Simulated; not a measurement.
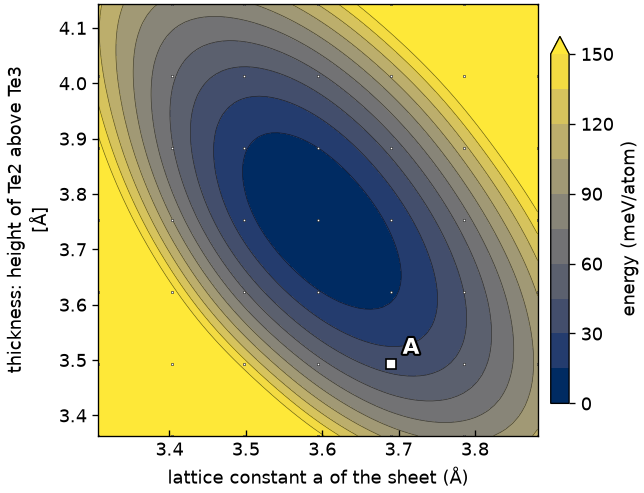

A two-dimensional sheet of NbTe₂ of the 1T type (3 atoms in the cell). 
- The lattice constant and the thickness of a sheet are varied, nothing relaxed.
- The first coordinate is: lattice constant a of the sheet (both vectors scaled alike); the second: thickness: height of Te2 above Te3, all heights scaled alike.
- The scan uses a 7 × 7 grid.
- Points are written as (first, second).
- Energies are in meV/atom, from the lowest grid point.
- Computed with an electronic-structure code, DFT PBE+D3(BJ), scalar-relativistic, plane waves, PAW. Settings: cutoff 420 eV, k-mesh 15×15×1, gaussian smearing 0.1 eV, no spin polarisation.

In the figure: filled contours, dots at the grid points, one colour for all values above the top of the scale, the point A. Between grid points the surface is interpolated.

### Which way does the force act at A, and how strong is it?

A, at (3.690 Å, 3.493 Å), is not a stationary point. The computed force is 77 meV/atom for each Å towards larger values of the first coordinate and 330 meV/atom for each Å towards larger values of the second coordinate.

Time and hardware: the run behind this (3 atoms in its input) took 13 min of wall time on one thread of Arm Neoverse V1. Command: `dft run input.yaml --threads 1 --pin off --max-ram 3072MiB --backend cpu --events-out ev --progress --plain --runs-dir out`. The host was shared, so the time is rough. The program was a development build.
